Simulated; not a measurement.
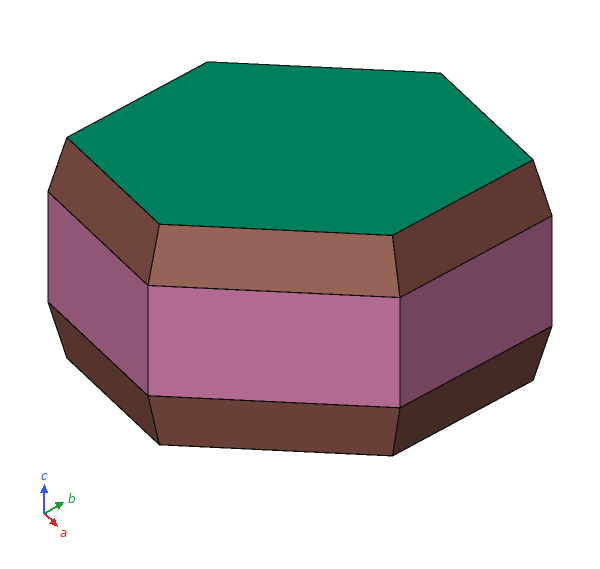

BFDH (Bravais–Friedel–Donnay–Harker) growth shape, computed from the cell and space group alone: each face lies at a distance from the centre proportional to 1/d(hkl), with d taken for the first order that the space group does not extinguish. It ignores bonding, solvent and kinetics. Faces of one form share a colour. Cell of AlAs: space group P6_3/mmc (No. 194), a = 3.788 Å, b = 3.788 Å, c = 11.975 Å, α = 90.00°, β = 90.00°, γ = 120.00°. Origin: coordinates from a relaxation with DFT PBE, scalar-relativistic, plane waves, PAW; the starting structure was generated, so it need not be a known form of this composition. Forms under 0.4 % of the area are left out.

Question: Which form is which colour?

Answer: teal: {002} (d = 5.99 Å, 44 % of the area); pink: {100} (d = 3.28 Å, 28 % of the area); brown: {101} (d = 3.16 Å, 28 % of the area).

The PBE cell relaxation behind this (8 atoms in its input) took 91 s (wall time) on one thread of Arm Neoverse V1, with a peak memory of 0.56 GiB. The host was shared, so the time is rough. The program was a development build.
